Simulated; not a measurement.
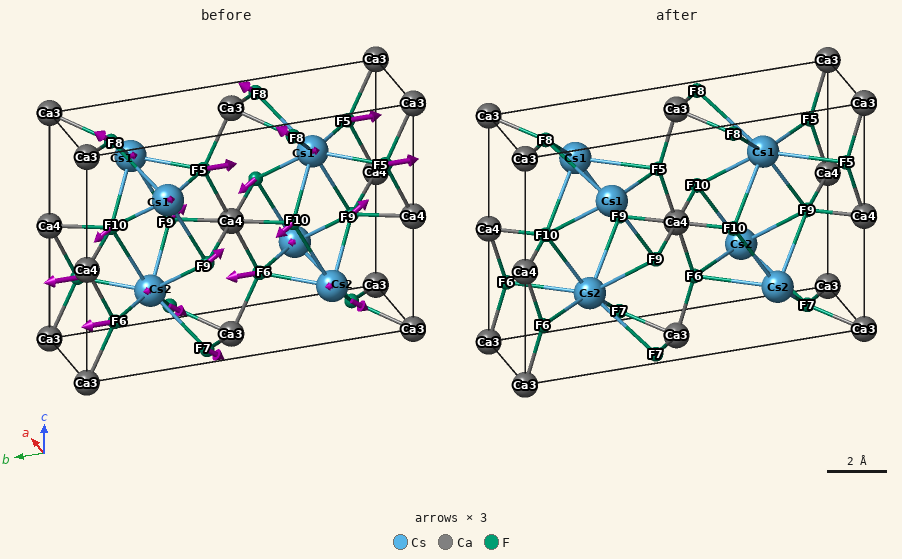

The structure of crystalline CsCaF₃ (built on the NaFeF3-63 type type) before (left) and after (right) a relaxation, at one scale. The purple arrows give the displacements (the part carried along by the change of the cell is left out), 3 times their true length.

The picture is a ball-and-stick view of the conventional cell (2 times the calculation's cell), seen from a free direction. Lengths and directions refer to the drawn axes.

These are results of DFT, PBEsol, plane waves, PAW, not measurements. (plane-wave cutoff 420 eV; k-point mesh 6 × 6 × 4; occupations fermi dirac; smearing width 0.03 eV; no spin polarisation; cell and atoms relaxed; force threshold 0.01 eV/Å; at most 120 steps)

Q: Summarise the run.

A: Over 8 accepted moves (11 points after the start) the energy falls by 138 meV per atom. Largest force component: 1.6 eV/Å at the start, 0.00069 eV/Å at the end. Pressure: −0.45 GPa at the start and 0.01 GPa at the end. At 3 points the geometry stayed and the basis and grid were re-selected for the new cell (energy shift of 1.2 meV per atom at most each time). The largest moves relative to the cell, 0.41 Å, are those of F5 and F6. F6 goes along +b. Largest moves by element: F 0.41 Å, Cs 0.09 Å. Ca stays in place. The volume changes by +1.6 %, with a 3.639 → 3.550 Å (−2.4 %), b 11.866 → 12.329 Å (+3.9 %), c 8.558 → 8.574 Å (+0.2 %). Among the contacts that change: Cs1–F5 2.680 → 2.960 Å, Cs1–F10 2.816 → 3.069 Å, Ca3–F7 2.448 → 2.293 Å, Ca3–F5 2.369 → 2.239 Å. Bond angles that change, for instance: Ca3–F5–Ca4 129.1° → 146.5°, Cs1–F5–Cs1 85.5° → 73.7°, Cs1–F8–Cs1 80.5° → 70.7°. The space group stays Cmcm (No. 63).

The PBEsol relaxation behind this (10 atoms in its input) took 35 s of wall time on 4 threads of Intel Xeon Platinum 8488C (Sapphire Rapids), with a peak memory of 0.82 GiB. Launch command: `dft run input.yaml --threads 4 --pin off --max-ram 4608MiB --backend cpu --events-out ev --progress --plain --runs-dir out`. The host was shared, so the time is rough. The program was a development build.
